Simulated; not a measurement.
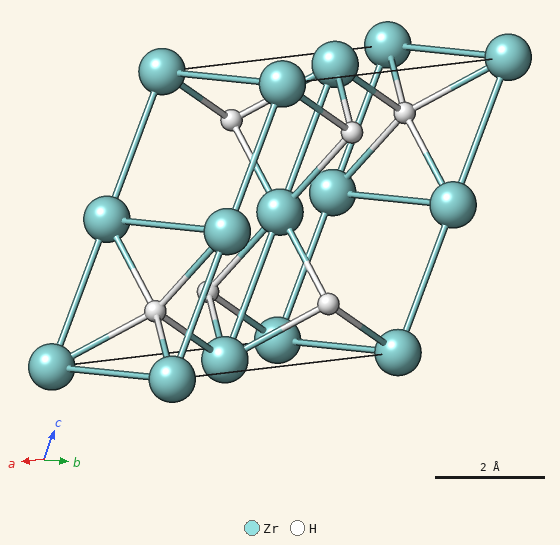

Phonons of crystalline ZrH (a generated structure), at the zone centre. The picture is a ball-and-stick view of the conventional cell (2 times the calculation's cell), seen from a free direction. Lengths and directions refer to the drawn axes.

Theory: DFT PBE, scalar-relativistic, plane waves, PAW. Settings: plane-wave cutoff 420 eV; k-point mesh 18 × 18 × 10; occupations fermi dirac; smearing width 0.15 eV; no spin polarisation.

The frequencies depend somewhat on the k-mesh and the smearing.

Question: Give the spectrum at this point.

Answer: The calculation's cell holds 4 atoms, so there are 9 optical modes, in 9 levels. The optical modes span 2A_u + 4B_u + 2A_g + B_g. No level is unstable.

```
level  symmetry  frequency (cm⁻¹)         activity
    1       A_u               116  infrared-active
    2       B_u               141  infrared-active
    3       B_u               223  infrared-active
    4       B_u               821  infrared-active
    5       A_g               888     Raman-active
    6       B_u               958  infrared-active
    7       A_u               967  infrared-active
    8       A_g               981     Raman-active
    9       B_g              1013     Raman-active
```

In this calculation the crystal has no gap, so free carriers would screen its infrared response.

The modes drawn as arrows, 6 of the levels:

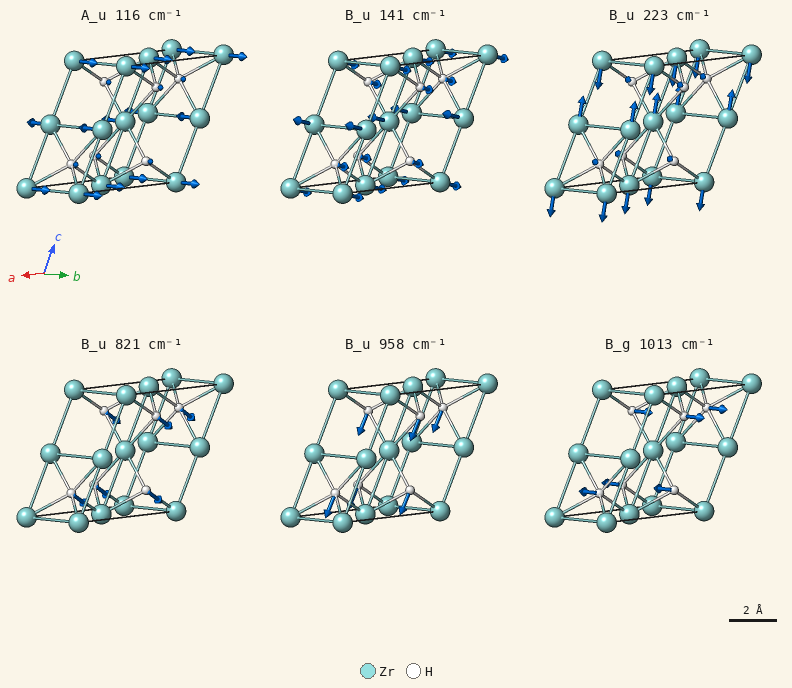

The PBE phonon run behind this took 17 min on one thread of Arm Neoverse V2, with a peak memory of 1.9 GiB. Command: `dft run input.yaml --threads 1 --pin off --max-ram 2560MiB --backend cpu --events-out ev --progress --plain --runs-dir out`. The host was shared, so the time is rough. The program was a development build.
